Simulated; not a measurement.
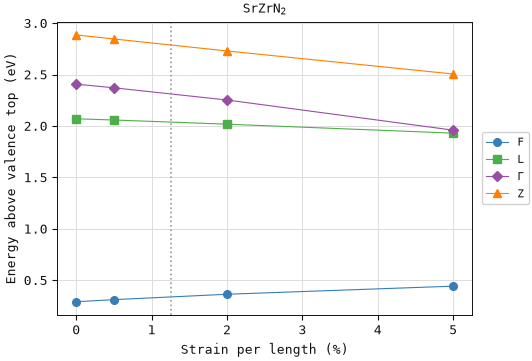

Lowest conduction level at each named k point, counted from the valence-band top at Γ. The names follow the standardised cell of this lattice; in reduced coordinates of the cell that was run, F is (0.5, 0, 0.5), L is (0.5, 0, 0) and Z is (0.5, 0.5, 0.5). One run is left out (dotted line).

System: SrZrN2, space group R-3m, 4 atoms in the primitive cell, relaxed with r2SCAN; unstrained, a = 3.373 Å, c = 17.750 Å (hexagonal axes). All lengths are scaled by the strain listed, and the atoms are relaxed again with r2SCAN. Points keep the names and reduced coordinates of the unstrained primitive cell. PBE, built-in PAW set, no spin polarisation, no spin-orbit coupling, 8×8×8 k mesh, 420 eV cutoff.

```csv
strain,F (eV),L (eV),Γ (eV),Z (eV)
0 %,0.29,2.07,2.41,2.89
+0.5 %,0.31,2.06,2.37,2.85
+2 %,0.36,2.02,2.25,2.73
+5 %,0.44,1.93,1.96,2.51
```

Question: Fill in the row for +1.26 %.

Answer: Fits through the other points give 0.33 eV at F (a straight line), 2.04 eV at L (a straight line), 2.31 eV at Γ (a parabola) and 2.79 eV at Z (a straight line). The run itself gives 0.34, 2.04, 2.31 and 2.79 eV, within 0.01 eV of the estimates.

Question: How fast do the levels move with strain?

Answer: Straight lines through the points have slopes of +30 at F, −28 at L, −90 at Γ and −76 at Z (meV for each 1 % of strain).

Question: Which of these conduction levels is lowest, and does that change?

Answer: The lowest is the one at F, over the whole range, so among these points the gap stays indirect.

LDA, GGA and most meta-GGA functionals understate gaps. The cell was built by a generator and needn't be a form met in nature.

Cost: 5 timed runs behind this (PBE single point; inputs of 4 atoms) took 1.3 to 14 s of wall time each (median 3.7 s), on 2 to 4 threads of Intel Xeon 6975P-C (Granite Rapids), where recorded. Launch command of the longest: `dft run input.yaml --threads 2 --pin off --max-ram 2211MiB --backend cpu --events-out ev --progress --plain --runs-dir out`. Some hosts were shared, so the times are rough. The program was a development build.
